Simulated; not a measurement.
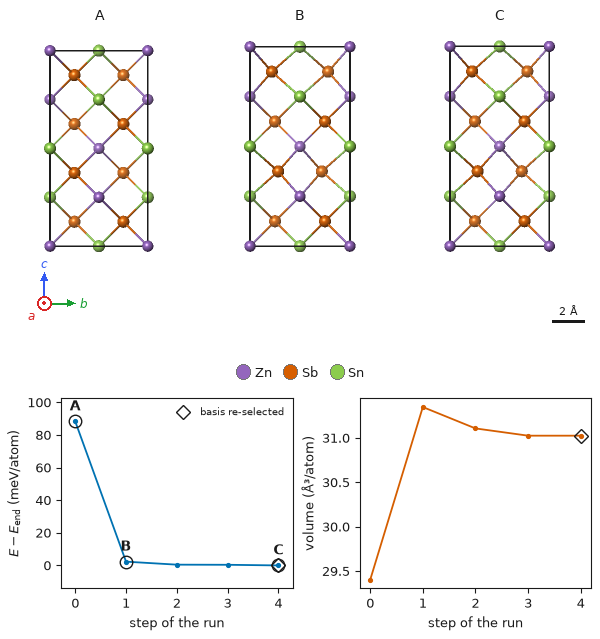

Frames of a relaxation of a crystal of ZnSnSb2 (a generated structure, set up in I-42d), marked on the history of the run. The picture is a ball-and-stick view of the conventional cell (2 times the calculation's cell), seen along the a axis. Lengths and directions refer to the drawn axes.

All numbers below come from DFT, PBEsol, plane waves, PAW. Settings: plane-wave cutoff 420 eV; k-point mesh 6 × 6 × 6; occupations fermi dirac; smearing width 0.03 eV; no spin polarisation; cell and atoms relaxed; force threshold 0.01 eV/Å; at most 120 steps.

### Describe the path.

The energy falls by 88.3 meV per atom in 3 accepted moves (4 points after the start). The largest force component goes from 1.7 to 0.00033 eV/Å. Pressure: 4.45 GPa at the start and −0.01 GPa at the end. The SCF was repeated once at an unchanged geometry on a basis and grid sized afresh for the cell, which shifted the energy by 0.4 meV per atom at most. The largest moves relative to the cell, 0.18 Å, are those of Sb atoms. Sn and Zn stay in place. The drawn cell changes as follows: a = b 6.173 → 6.273 Å (+1.6 %), c 12.346 → 12.616 Å (+2.2 %); the volume changes by +5.5 %. Some distances before and after: Sb–Sn 2.673 → 2.826 Å, Sb–Zn 2.673 → 2.624 Å. Bond angles that change, for instance: Zn–Sb–Zn 109.5° → 115.9°, Sn–Sb–Sn 109.5° → 103.8°, Sb–Zn–Sb 109.5° → 106.1°. The space group stays I-42d (No. 122). Energy changes below include the shifts from bases selected anew. From step 0 to 1: Sb atoms move most (0.20 Å), volume +6.6 %, energy −86.0 meV per atom. From step 1 to 4: Sb atoms move most (0.02 Å), volume −1.0 %, energy −2.3 meV per atom.

Run time: the PBEsol relaxation behind this (8 atoms in its input) took 58 s of wall time on 4 threads of Intel Xeon Platinum 8259CL (Skylake/Cascade Lake), with a peak memory of 0.92 GiB. The command was `dft run input.yaml --threads 4 --pin off --max-ram 4608MiB --backend cpu --events-out ev --progress --plain --runs-dir out`. The host was shared with other jobs. The program was a development build.
